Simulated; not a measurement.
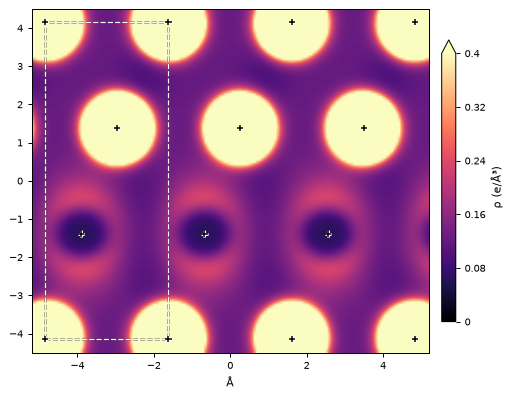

The valence electron density on a plane through atoms (crosses mark nuclei in the plane).

These are results of DFT PBE, scalar-relativistic, plane waves, PAW, not measurements.

Candidates:
A. Sc2Al, a = 4.79 Å, b = 4.79 Å, c = 3.23 Å, α = 90.00°, β = 90.00°, γ = 120.00°. Space group P-3m1; a structure generated by program, which may or may not match a known phase; computed without spin polarisation.
B. HfZr3Se8, a = 3.79 Å, b = 3.79 Å, c = 27.69 Å, α = 90.00°, β = 90.00°, γ = 120.00°. Space group P-3m1; a structure generated by program, which may or may not match a known phase.
C. HfC, a = 3.24 Å, b = 3.24 Å, c = 2.92 Å, α = 90.00°, β = 90.00°, γ = 120.00°. Space group P3m1; a structure generated by program, which may or may not match a known phase.

Which system is this?

Candidate A: Sc2Al on the (110) plane of the conventional cell, which holds Sc and Al. Sc–Al (2.92 Å): ρ is about 0.17 e/Å³ halfway. Sc–Sc (3.08 Å): ρ is about 0.1 e/Å³ halfway.

Time and hardware: 3 timed runs behind this (PBE cell relaxation; inputs of 2 to 12 atoms) took 17 s to 13 min of wall time each, on one thread of various AMD EPYC and Intel Xeon processors. The hosts were shared, and the program was a development build.
